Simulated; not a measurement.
A series of calculations on Si₂₄O₄₆N

## 1. Relaxation

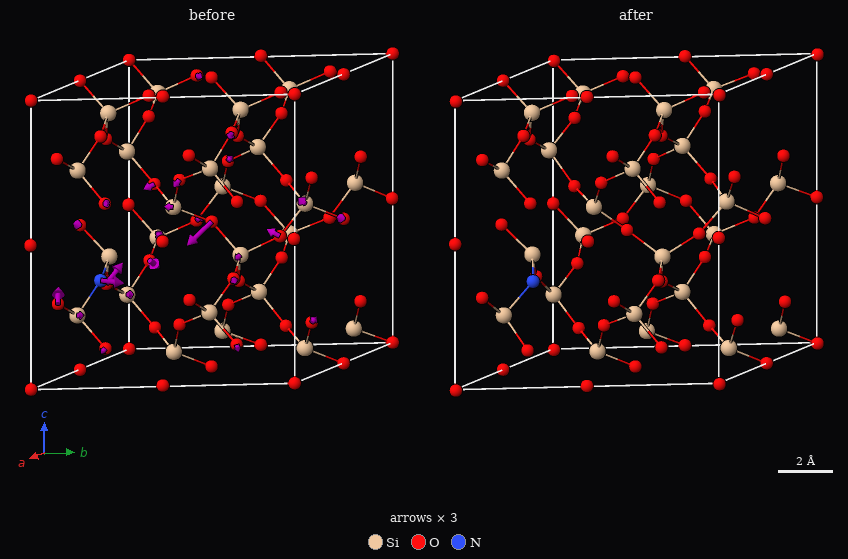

The structure of a defect cell of composition Si24O46N (cell charge +1) before (left) and after (right) a relaxation, at one scale. The purple arrows give the displacements, 3 times their true length.

The picture is a ball-and-stick view of the cell of the calculation (origin shifted), seen slightly off an axis.

Level of theory: DFT, PBEsol, PAW, plane waves. Settings: plane-wave cutoff 420 eV; k-point mesh 1 × 1 × 1; mesh shifted by (0.25, 0.25, 0.25); collinear spin; atoms relaxed in a fixed cell; force threshold 0.03 eV/Å; at most 80 steps.

Q: Summarise the run.

A: The atom that moves furthest is an O atom (0.46 Å along [1 −2 −2]). Largest moves by element: O 0.46 Å, N 0.32 Å, Si 0.15 Å. The cell doesn't change. Some distances before and after: N–Si 1.640 → 1.735 Å, O–Si 1.535 → 1.619 Å, O–Si 1.685 → 1.622 Å, O–Si 1.657 → 1.602 Å. Among the angles between lasting bonds that change: Si–O–Si 140.4° → 161.3°, Si–O–Si 141.6° → 157.6°, Si–N–Si 140.9° → 130.9°. After 8 accepted moves (12 points after the start) the energy has fallen by 1.845 eV per cell of the calculation. Largest force component: 2.8 eV/Å at the start, 0.0056 eV/Å at the end. The line search rejected the trial steps at points 6, 8, 11 of the run, counted from 0. 1 step only repeated the SCF at the same geometry. The run took 13 s on 1 × NVIDIA GB200 with 8 threads of Arm Neoverse-V2, peak memory 1.8 GiB.

Limits of the set-up: the cell is charged, on a uniform background, and energies carry no finite-size correction.

## 2. Relaxation

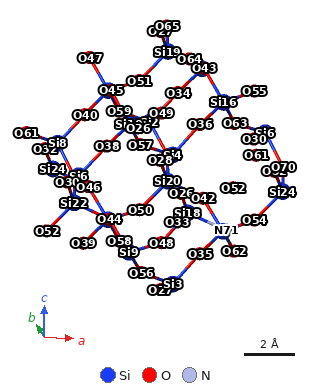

This is the input geometry for a relaxation of a defect cell of composition Si₂₄O₄₆N. Style: ball-and-stick. Shown: the atoms within 5.8 Å of the atom that moves most (axes of the cell of the calculation (origin shifted)), slightly off an axis.

Computed with DFT, PBEsol, PAW, plane waves.

Set-up: plane-wave cutoff 420 eV; k-point mesh 1 × 1 × 1; mesh shifted by (0.25, 0.25, 0.25); collinear spin; atoms relaxed in a fixed cell; force threshold 0.03 eV/Å; at most 80 steps.

```
CELL_PARAMETERS angstrom
9.90164 0.00000 0.00000
-4.95082 8.57507 0.00000
0.00000 0.00000 10.88588
ATOMIC_POSITIONS crystal
Si 0.23575 0.99864 0.16581
Si 0.23109 0.99749 0.66492
Si 0.23840 0.50232 0.16448
Si 0.23708 0.49939 0.66500
Si 0.73918 0.99917 0.16366
Si 0.73480 0.00256 0.66732
Si 0.73432 0.49903 0.16625
Si 0.73689 0.50033 0.66647
Si 0.99739 0.23602 0.33400
Si 0.99800 0.23521 0.82976
Si 0.99975 0.73677 0.33331
Si 0.00079 0.73250 0.83440
Si 0.49763 0.23283 0.33296
Si 0.50417 0.23633 0.83475
Si 0.50012 0.73455 0.33254
Si 0.50452 0.73878 0.83092
Si 0.26953 0.26505 0.99981
Si 0.25866 0.26508 0.50243
Si 0.26693 0.76621 0.00043
Si 0.26670 0.76582 0.49807
Si 0.76429 0.26471 0.99887
Si 0.76487 0.26466 0.49802
Si 0.76438 0.76403 0.00072
Si 0.76608 0.76574 0.50173
O 0.20191 0.13274 0.10550
O 0.20589 0.13461 0.60622
O 0.20944 0.63461 0.10696
O 0.20669 0.63459 0.60752
O 0.71026 0.13628 0.10824
O 0.70907 0.13339 0.60695
O 0.70451 0.63393 0.11085
O 0.70519 0.63327 0.60876
O 0.36353 0.07193 0.27113
O 0.36695 0.07274 0.77220
O 0.36845 0.57228 0.27557
O 0.36905 0.57213 0.77609
O 0.86641 0.07213 0.27457
O 0.87010 0.07418 0.77497
O 0.86134 0.56856 0.27278
O 0.86694 0.56944 0.77063
O 0.42757 0.29415 0.94105
O 0.42574 0.79782 0.43804
O 0.42859 0.79250 0.94284
O 0.92271 0.29263 0.44103
O 0.93003 0.29242 0.94050
O 0.92557 0.79505 0.44002
O 0.93149 0.79623 0.94020
O 0.13270 0.20628 0.39070
O 0.13295 0.20589 0.89253
O 0.13221 0.70921 0.39050
O 0.13117 0.70452 0.89174
O 0.63446 0.21020 0.39213
O 0.63207 0.20506 0.89365
O 0.63204 0.70799 0.39466
O 0.63152 0.70546 0.89474
O 0.07562 0.36992 0.22869
O 0.07098 0.36657 0.72429
O 0.07435 0.86630 0.22339
O 0.07324 0.86744 0.72654
O 0.57483 0.36826 0.22675
O 0.57551 0.36590 0.72754
O 0.57364 0.86517 0.22894
O 0.57556 0.86739 0.72304
O 0.29685 0.42850 0.06051
O 0.29153 0.92732 0.06008
O 0.29386 0.92596 0.56286
O 0.79251 0.42345 0.05991
O 0.79623 0.42425 0.55806
O 0.79479 0.92993 0.06283
O 0.79839 0.92867 0.55684
N 0.42943 0.29524 0.44293
```

Predict the outcome.

Answer. The largest move is that of O28, 0.50 Å along [1 −2 −2]. By element the largest moves are O 0.50 Å, Si 0.35 Å, N 0.30 Å. The cell stays as it was. Among the contacts that change: Si4–Si18 3.009 → 2.431 Å, Si6–O70 1.685 → 1.626 Å, Si11–O39 1.674 → 1.620 Å, Si10–O38 1.576 → 1.622 Å. New near contacts form, among them: Si4–Si18 (3.01 → 2.43 Å). Among the angles between lasting bonds that change: Si4–O28–Si20 141.6° → 157.9°, Si2–O26–Si18 145.9° → 157.9°, Si2–O66–Si20 145.0° → 156.4°. Over 7 geometry steps the energy falls by 2.007 eV per cell of the calculation. The largest force component goes from 3.1 to 0.012 eV/Å.

The end point in the same view:

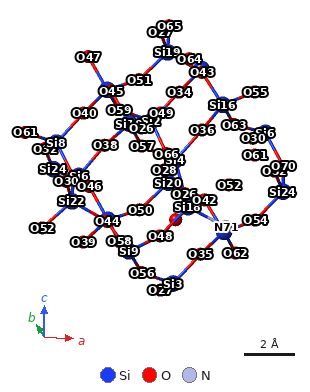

## 3. Defect

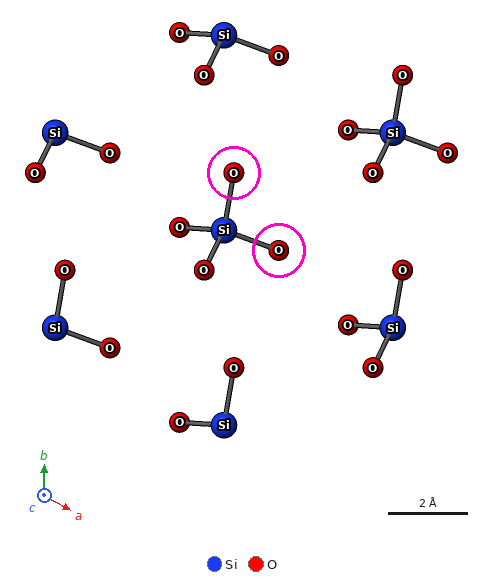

Perfect SiO$_{2}$. Style: ball-and-stick. Shown: the atoms within 6.0 Å of one point, in a slice 3.4 Å thick across the line of sight, along the c axis.

These are results of an electronic-structure code, DFT, PBEsol, PAW, plane waves, not measurements. Set-up: plane-wave cutoff 420 eV; k-point mesh 1 × 1 × 1; mesh shifted by (0.25, 0.25, 0.25); collinear spin. Fermi-Dirac smearing of 0.01 eV. A uniform background neutralises the charged cell. The axes drawn are those of the host's conventional cell.

An oxygen atom is replaced by nitrogen and an oxygen atom is taken out (a vacancy), the two sites 2.6 Å apart at the ringed places, in charge state +1. The supercell has 72 sites, and the atoms are relaxed at the host's cell.

Question: Predict the relaxed surroundings of the defect.

Answer: In the host the O atom has 2 Si at 1.62 Å; the N atom ends with 2 Si at 1.68 to 1.74 Å. Around the empty O site the host had 2 Si at 1.62 Å; after relaxation the nearest atoms are 2 Si at 1.54 to 1.59 Å. Of the host's atoms, an oxygen atom moves furthest from its site, by 0.44 Å. The N atom itself moves about 0.32 Å from where it was put, the exact value depending on how a shift of the host is counted. The cell's net moment is 2.00 μB.

The relaxed defect, seen from the same direction:

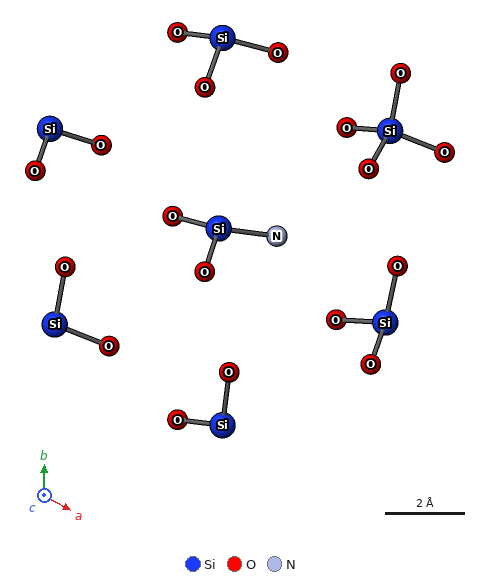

Limits of the set-up: the cell is charged, on a uniform background, and energies carry no finite-size correction.

## 4. Defect

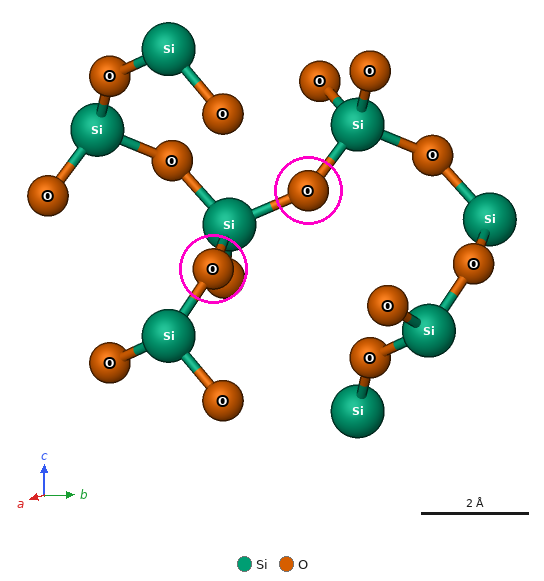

Perfect SiO$_{2}$. The picture is a ball-and-stick view of the atoms within 4.6 Å of one point, in a slice 5.0 Å thick across the line of sight, seen slightly off an axis.

The calculation used DFT, PBEsol, PAW, plane waves. Settings: plane-wave cutoff 420 eV; k-point mesh 1 × 1 × 1; mesh shifted by (0.25, 0.25, 0.25); collinear spin. Fermi-Dirac smearing of 0.01 eV. The axes drawn are those of the host's conventional cell.

An oxygen atom is replaced by nitrogen and an oxygen atom is taken out (a vacancy), the two sites 2.6 Å apart at the ringed places, in charge state 0. The supercell has 72 sites, and the atoms are relaxed at the host's cell.

How do the neighbours respond?

In the host the O atom has 2 Si at 1.62 Å; the N atom ends with 2 Si at 1.72 Å. Around the empty O site the host had 2 Si at 1.62 Å; after relaxation the nearest atoms are 2 Si at 1.29 to 1.37 Å. Of the host's atoms, an oxygen atom moves furthest from its site, by 0.50 Å. The N atom itself moves about 0.30 Å from where it was put, the exact value depending on how a shift of the host is counted. The cell's net moment is 1.00 μB.

The relaxed defect, seen from the same direction:

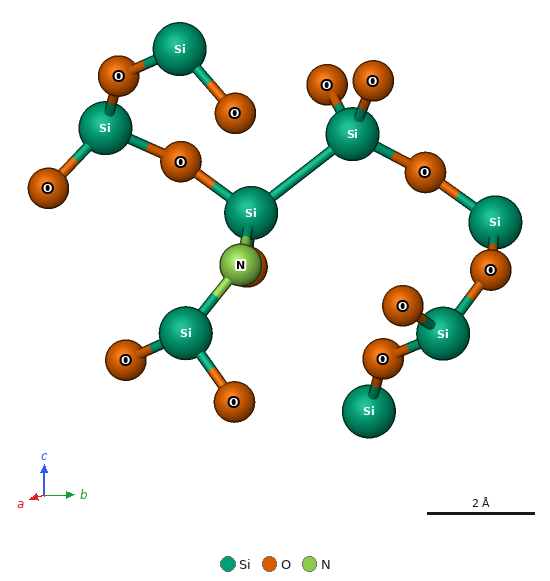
